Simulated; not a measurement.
## SnO2: a changed input and its effect

System: SnO2 (I4/mmm, 3 atoms in the cell).
Method of run 1: DFT, r2SCAN, plane waves, PAW, no spin polarisation.

The structure was built on a prototype by a generator. The geometry comes from this level: r2SCAN (a point of a series of strains). Text and figures count atoms from 1; the logs count them from 0 in places.

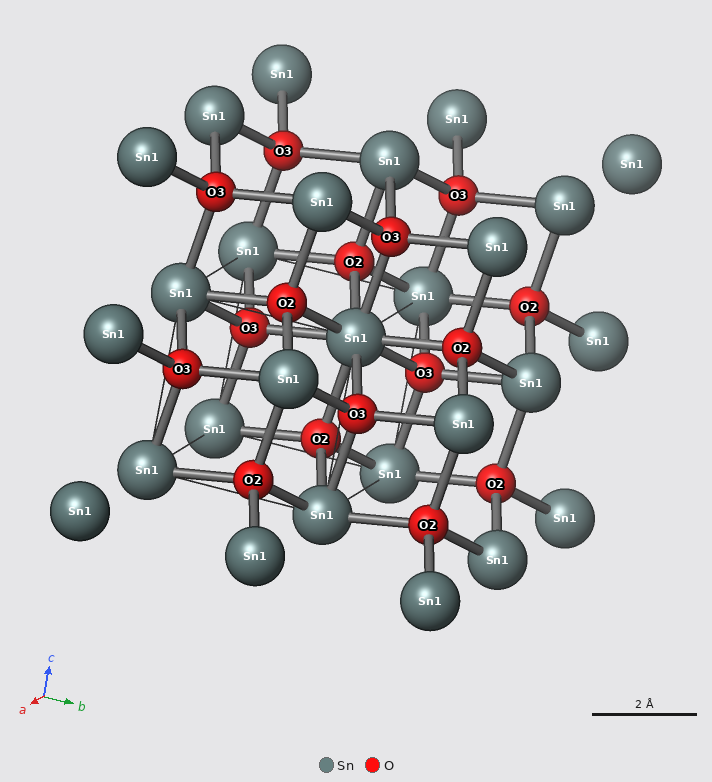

**Figure 1.** The input geometry (ball-and-stick view of the reduced cell, repeated 2 × 2 × 2, seen slightly off an axis; atoms are numbered from 1 in the order of the input).

**The input, run 1**
```yaml
crystal:
  lattice:
    - [0.0, 2.5423341048, 2.5334669704]
    - [2.5423341048, 0.0, 2.5334669704]
    - [2.5423341048, 2.5423341048, 0.0]
  atoms:
    - { symbol: Sn, position: [0.0, 0.0, 0.0] }
    - { symbol: O, position: [0.25, 0.25, 0.25] }
    - { symbol: O, position: [0.75, 0.75, 0.75] }
kpoints:
  mp_grid: { grid: [8, 8, 8] }
  band_path:
    path:
      - [0.0, 0.0, 0.0]
      - [0.5, 0.0, 0.5]
      - [0.625, 0.25, 0.625]
      - [0.375, 0.375, 0.75]
      - [0.5, 0.5, 0.5]
      - [0.5, 0.25, 0.75]
    npoints: 1
hamiltonian:
  xc: r2scan
scf:
  occupations: { method: fixed }
  n_extra_bands: 4
output:
  forces: true
  stress: true
  eigenvalues: true
```

Hardware: 4 threads of an Arm (aarch64) CPU, shared host.

**Output, shortened to warnings, some set-up lines, iterations and results (run 1)**
```
Basis set: ecut = 500 eV, 869 PW (Γ), exchange–correlation on 108×108×108 points (64 copies of the dense FFT grid, shifted against one another)
Symmetry: 16 space group operations
k-points: 59 of 512
Initial density: superposition of atomic densities (neutral atoms: chi_scale 0, normalization atom), corrected by the library's trained network
[...]
SCF iter   1: F=—  HF=-7175.309674 eV  |F-HF|=—  |Δ(HF+E_count)|=         —  Δρ=1.55e-2  dr2=7.80e-2  dr2_τ=1.42e-1  ethr=1.77e-3  ⟨swp⟩=4.2  Hψ=4413  notcnv=0  defer=96
SCF iter   2: F=—  HF=-7175.372031 eV  |F-HF|=—  |Δ(HF+E_count)|=   6.24e-2  Δρ=8.38e-3  dr2=7.98e-3  dr2_τ=3.05e-3  ethr=3.00e-4  ⟨swp⟩=2.2  Hψ=2071  notcnv=0  defer=114
SCF iter   3: F=—  HF=-7175.370911 eV  |F-HF|=—  |Δ(HF+E_count)|=   1.12e-3  Δρ=3.19e-3  dr2=1.75e-3  dr2_τ=1.20e-4  ethr=3.07e-5  ⟨swp⟩=2.0  Hψ=1478  notcnv=0  defer=118
SCF iter   4: F=—  HF=-7175.370801 eV  |F-HF|=—  |Δ(HF+E_count)|=   1.10e-4  Δρ=1.20e-3  dr2=1.93e-4  dr2_τ=1.32e-5  ethr=6.74e-6  ⟨swp⟩=2.0  Hψ=1121  notcnv=0  defer=118
SCF iter   5: F=—  HF=-7175.370796 eV  |F-HF|=—  |Δ(HF+E_count)|=   4.90e-6  Δρ=2.80e-4  dr2=9.14e-6  dr2_τ=7.76e-7  ethr=7.42e-7  ⟨swp⟩=1.0  Hψ=1003  notcnv=0  defer=12
SCF iter   6: F=—  HF=-7175.370797 eV  |F-HF|=—  |Δ(HF+E_count)|=   1.28e-6  Δρ=4.43e-5  dr2=2.61e-7  dr2_τ=1.96e-8  ethr=3.51e-8  ⟨swp⟩=1.2  Hψ=1065  notcnv=0
SCF iter   7: F=-7175.370797 eV  HF=-7175.370797 eV  |F-HF|=2.18e-10  |Δ(HF+E_count)|=   1.46e-8  Δρ=2.58e-6  dr2=9.90e-10  dr2_τ=5.93e-11  ethr=3.85e-10  ⟨swp⟩=5.7  Hψ=4353  …
SCF 1 converged in 7 iterations: F = -7175.370797 eV  dr2 = 9.90e-10
NSCF: frozen V_eff on 6 k-points
SCF converged after 7 iterations
Free energy (F): -7175.370797 eV
Harris-Foulkes:  -7175.370797 eV  (|F-HF|=2.18e-10)
Internal energy: -7175.370797 eV  (E = F + TS)
E sigma→0 (E₀):  -7175.370797 eV
Fermi energy:    11.313762 eV
--- Per-component energies (eV) ---
  E_band       = -30.060242
  E_kinetic    = 544.050375
  E_local      = -1189.963345  (includes V_loc(G=0)·N_el)
  E_nonlocal   = 65.542054
  E_hartree    = 650.350277
  E_xc         = -518.393598
  E_vxc        = -311.809918  (∫ρ·V_xc dr)
  E_paw        = -4492.504484  (= ΣΔE_a)
  E_vpaw       = -457.980871  (= ΣTr[D̂ρ^β])
  E_aug_tail   = 0.002184  (compensation charges beyond the density's cutoff)
  E_vtau       = 19.398198  (kinetic-family band-sum trace: ∫τ·v_τ [+ j·A + Jᵃ·Aᵃ] dr)
  E_ewald      = -2235.125699
  E_core_change = 0.671438  (= ΣΔE_core)
  E_smearing   = -0.000000  (= −TS)
  E_closure    = 0.000000  (closes the sum)
  Σ components = -7175.370797   (vs F -7175.370797, Δ=0.00e0)
--- Forces (eV/Å), atoms counted from 1 ---
  atom   1  Sn    -0.00000000     0.00000000    -0.00000000
  atom   2  O      0.00000000    -0.00000000     0.00000000
  atom   3  O     -0.00000000     0.00000000     0.00000000
  max |Σ_I F_I| component: 3.47e-18 eV/Å
--- Stress (GPa, compression-positive) ---
       -2.112547       0.000000       0.000000
        0.000000      -2.112547       0.000000
        0.000000      -0.000000      -0.402688
  P = ⅓ Tr σ = -1.5426 GPa (-15.426 kbar)
```

For run 2 the input was changed thus:
```diff
-  xc: r2scan
+  xc: pbe
-  occupations: { method: fixed }
+  occupations: { method: fermi_dirac, width: 0.02 }
```

How does run 2 compare with run 1?

The total energies belong to different methods, so their difference says nothing on which is more stable or more accurate. The gap on the mesh goes from 0.76 to 0.21 eV. The pressure goes from −1.54 to 7.71 GPa. The functional changes from r2SCAN to PBE. The SCF takes 6 iterations against 7. The default cutoff goes from 500 to 420 eV with the change. The plane waves at Γ go from 869 to 629.

**Output, shortened to warnings, some set-up lines, iterations and results (run 2)**
```
Basis set: ecut = 420 eV, 629 PW (Γ), exchange–correlation on 48×48×50 points (8 copies of the dense FFT grid, shifted against one another)
Symmetry: 16 space group operations
k-points: 59 of 512
Initial density: superposition of atomic densities (neutral atoms: chi_scale 0, normalization atom), corrected by the library's trained network
[...]
SCF iter   1: F=—  HF=-7158.200244 eV  |F-HF|=—  |Δ(HF+E_count)|=         —  Δρ=5.43e-3  dr2=9.01e-3  ethr=1.77e-3  ⟨swp⟩=6.0  Hψ=5067  notcnv=0
SCF iter   2: F=—  HF=-7158.198068 eV  |F-HF|=—  |Δ(HF+E_count)|=   2.18e-3  Δρ=3.00e-3  dr2=2.04e-3  ethr=3.47e-5  ⟨swp⟩=2.2  Hψ=2124  notcnv=0
SCF iter   3: F=—  HF=-7158.197652 eV  |F-HF|=—  |Δ(HF+E_count)|=   4.16e-4  Δρ=5.98e-4  dr2=6.47e-5  ethr=7.85e-6  ⟨swp⟩=2.0  Hψ=1583  notcnv=0
SCF iter   4: F=—  HF=-7158.197881 eV  |F-HF|=—  |Δ(HF+E_count)|=   2.29e-4  Δρ=8.94e-5  dr2=1.75e-6  ethr=2.49e-7  ⟨swp⟩=2.0  Hψ=1621  notcnv=0
SCF iter   5: F=-7158.197888 eV  HF=-7158.197888 eV  |F-HF|=4.63e-8  |Δ(HF+E_count)|=   6.37e-6  Δρ=1.08e-5  dr2=1.71e-8  ethr=6.72e-9  ⟨swp⟩=2.1  Hψ=1763  notcnv=0
SCF iter   6: F=-7158.197888 eV  HF=-7158.197888 eV  |F-HF|=2.32e-9  |Δ(HF+E_count)|=   5.90e-8  Δρ=3.18e-6  dr2=2.16e-9  ethr=6.58e-11  ⟨swp⟩=3.2  Hψ=3840  notcnv=0
SCF 1 converged in 6 iterations: F = -7158.197888 eV  dr2 = 2.16e-9
NSCF: frozen V_eff on 6 k-points
SCF converged after 6 iterations
Free energy (F): -7158.197888 eV
Harris-Foulkes:  -7158.197888 eV  (|F-HF|=2.32e-9)
Internal energy: -7158.197874 eV  (E = F + TS)
E sigma→0 (E₀):  -7158.197881 eV
Entropy (-TS):   -0.000013 eV (-0.004 meV/atom)
Fermi energy:    11.774585 eV
--- Per-component energies (eV) ---
  E_band       = -10.418239
  E_kinetic    = 542.672005
  E_local      = -1188.790079  (includes V_loc(G=0)·N_el)
  E_nonlocal   = 67.076792
  E_hartree    = 647.986811
  E_xc         = -527.835350
  E_vxc        = -282.572014  (∫ρ·V_xc dr)
  E_paw        = -4464.187263  (= ΣΔE_a)
  E_vpaw       = -444.785100  (= ΣTr[D̂ρ^β])
  E_aug_tail   = 0.004909  (compensation charges beyond the density's cutoff)
  E_ewald      = -2235.125699
  E_smearing   = -0.000013  (= −TS)
  E_closure    = 0.000000  (closes the sum)
  Σ components = -7158.197888   (vs F -7158.197888, Δ=0.00e0)
--- Forces (eV/Å), atoms counted from 1 ---
  atom   1  Sn    -0.00000000     0.00000000    -0.00000000
  atom   2  O      0.00000000     0.00000000     0.00000000
  atom   3  O     -0.00000000    -0.00000000     0.00000000
  max |Σ_I F_I| component: 1.26e-29 eV/Å
--- Stress (GPa, compression-positive) ---
        7.175664       0.000000       0.000000
        0.000000       7.175664       0.000000
        0.000000       0.000000       8.767048
  P = ⅓ Tr σ = 7.7061 GPa (77.061 kbar)
```

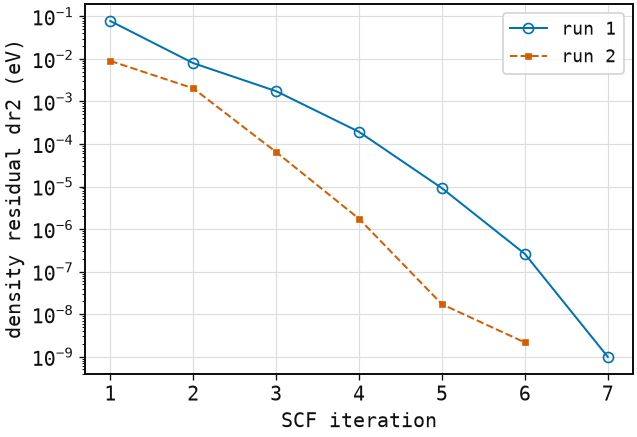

**Figure 2.** Convergence of the two runs: density residual dr2 against the SCF iteration. Run 1 takes 7 iterations in all, and run 2 takes 6.

**The two runs side by side**

```tsv
quantity	run 1	run 2
outcome	converged	converged
free energy per atom (eV)	−2391.7903	−2386.0660
gap on the mesh (eV)	0.76	0.21
pressure (GPa)	−1.54	7.71
largest force (eV/Å)	0.000	0.000
SCF iterations	7	6
irreducible k-points	59	59
plane waves at Γ	869	629
wall time (shared host)	1.4 s	0.59 s
```

For run 2: The cell is under a pressure of 7.7 GPa at this level, so it is not at its volume of zero pressure.
